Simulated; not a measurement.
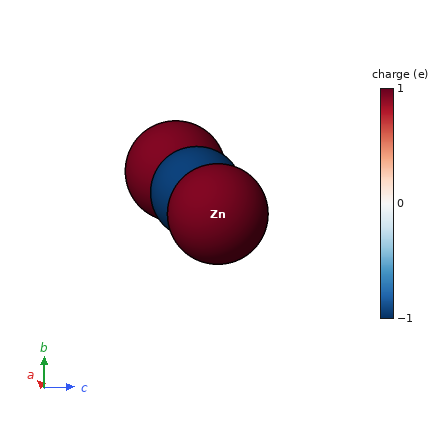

Structure drawing (ball-and-stick), viewed from the side at a slight tilt. The cell isn't outlined and the vacuum is left out. The atoms of this ZnS cell are coloured by their Bader charge.

Run with an electronic-structure code, DFT PBE, scalar-relativistic, plane waves, PAW and these settings: plane waves to 420 eV, k-grid 8×6×6, Gaussian smearing of 0.02 eV, no spin polarisation.

> Who donates electrons here and who accepts them?

Most positive: Zn; most negative: S. Charges: about Zn +0.9 e; S -0.9 e.

The cell started as a random cell made by a generator, so it need not be a real form of the compound. Earlier steps of the study, as a rule a relaxation of our own, may have changed the cell and positions, so they can lie some per cent off the listed ones. The program was used for an electronic-structure calculation on it.

The PBE single point behind this (2 atoms in its input) took 46 s on one thread of Arm Neoverse V2, with a peak memory of 0.49 GiB. The host was shared, and the program was a development build.
